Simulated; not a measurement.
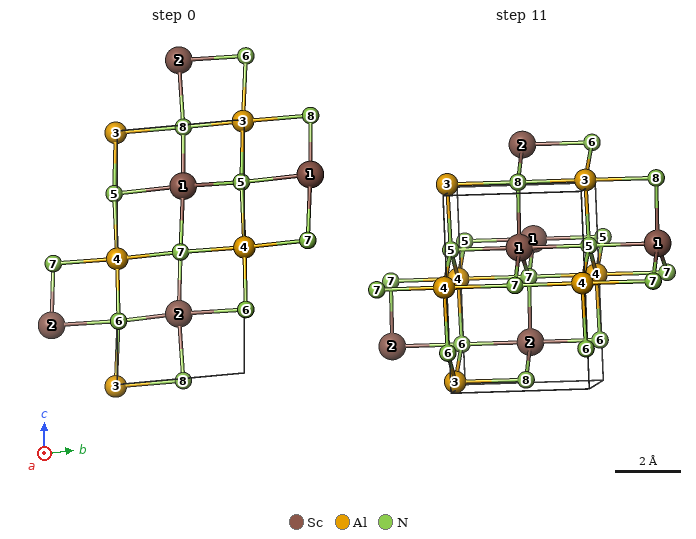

The structure of crystalline ScAlN$_{2}$ (a generated structure, set up in P1) (coarse preliminary run) before (left) and after (right) a relaxation, at one scale.

The picture is a ball-and-stick view of the cell of the calculation, seen along the a axis.

Level of theory: DFT PBE, scalar-relativistic, plane waves, PAW. Set-up: plane-wave cutoff 420 eV; k-point mesh 6 × 6 × 4; occupations gaussian; smearing width 0.2 eV; no spin polarisation; cell and atoms relaxed; force threshold 0.025 eV/Å; at most 60 steps.

Summarise the run.

Answer. The run was cut off at its time limit before the relaxation converged, so the last structure is only a point on the way. After 11 geometry steps the energy has fallen by 709 meV per atom. The largest force component goes from 2.7 to 0.018 eV/Å. Pressure: −3.35 GPa at the start and −0.09 GPa at the end. N5 moves most relative to the cell: 0.73 Å roughly along [−3 0 −1]. By element the largest moves are N 0.73 Å, Al 0.60 Å, Sc 0.44 Å. The drawn cell changes as follows: a 3.584 → 3.511 Å (−2.0 %), b 4.150 → 4.356 Å (+5.0 %), c 7.984 → 6.184 Å (−22.5 %), α 82.9° → 90.0°, β 82.3° → 90.2°, γ 73.9° → 89.4°; the volume changes by −16.0 %. Near-neighbour distances that change, for instance: Al4–N5 3.762 → 2.039 Å, Al3–N6 3.667 → 2.039 Å, Sc2–N8 3.492 → 2.045 Å, Sc1–N7 3.410 → 2.044 Å. New near contacts form, among them: Al3–N6 (3.67 → 2.04 Å), Al4–N5 (3.76 → 2.04 Å), Sc1–N7 (3.41 → 2.04 Å), Sc2–N8 (3.49 → 2.04 Å). Among the angles between lasting bonds that change: Al3–N6–Al4 175.6° → 120.7°, N5–Al4–N6 174.1° → 120.7°, Sc1–N8–Sc2 173.4° → 121.2°. The space group stays P1 (No. 1).

The PBE cell relaxation behind this (8 atoms in its input) was stopped at its time limit after 9.5 min of wall time on one thread of Intel Xeon at 2.5 GHz (Skylake/Cascade Lake), with a peak memory of 0.52 GiB. The command was `dft run input.yaml --threads 1 --pin off --max-ram 2560MiB --backend cpu --events-out ev --progress --plain --runs-dir out`. The host was shared, so the time is rough. The program was a development build.
